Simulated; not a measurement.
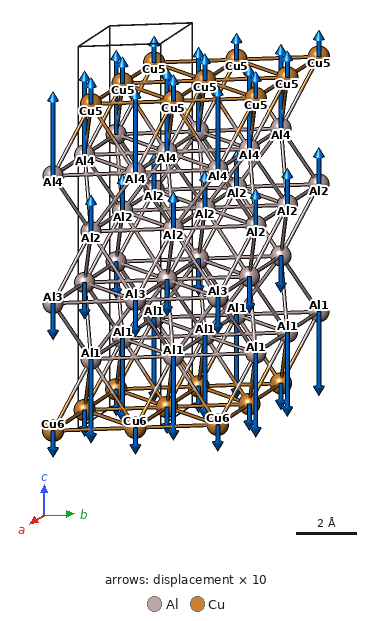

This is a relaxation of solid Al$_{2}$Cu (a generated structure, set up in P-3m1) (coarse preliminary run). The starting structure is drawn; blue arrows show the displacements (the part carried along by the change of the cell is left out), 10 times their true length.

A ball-and-stick model of the cell of the calculation, repeated 3 × 3 × 1 with one cell outlined, seen slightly off an axis.

These are results of DFT PBE, scalar-relativistic, plane waves, PAW, not measurements. Settings: plane-wave cutoff 420 eV; k-point mesh 6 × 6 × 2; occupations gaussian; smearing width 0.1 eV; no spin polarisation; cell and atoms relaxed; force threshold 0.04 eV/Å; at most 70 steps.

Which element moves most?

Answer. Aluminium: up to 0.29 Å, against 0.09 Å for copper.

What did the optimiser do to the structure, and how much energy did it gain?

Answer. The largest moves relative to the cell, 0.29 Å, are those of Al1 and Al4. Al1 goes along −c. Largest moves by element: Al 0.29 Å, Cu 0.09 Å. The volume changes by +0.8 %, with a = b 2.770 → 2.775 Å (+0.2 %), c 13.245 → 13.306 Å (+0.5 %). Among the contacts that change: Al2–Al3 2.726 → 2.949 Å, Al1–Cu6 2.726 → 2.577 Å, Al1–Al3 2.726 → 2.871 Å, Cu5–Cu6 2.726 → 2.586 Å. The space group stays P-3m1 (No. 164). After 3 accepted moves (4 points after the start) the energy has fallen by 60.6 meV per atom. The largest force component goes from 1.2 to 0.022 eV/Å. Pressure: 1.33 GPa at the start and −0.06 GPa at the end. At 1 point the geometry stayed and the basis and grid were re-selected for the new cell (energy shift of 0.1 meV per atom at most each time).

Limits of the set-up: the k-point mesh may be coarse for a cell with partly filled bands.

Cost: the PBE cell relaxation behind this (6 atoms in its input) took 9.9 s of wall time on one thread of Intel Xeon Platinum 8488C (Sapphire Rapids), with a peak memory of 0.43 GiB. Launch command: `dft run input.yaml --threads 1 --pin off --max-ram 2560MiB --backend cpu --events-out ev --progress --plain --runs-dir out`. The host was shared, and the program was a development build.
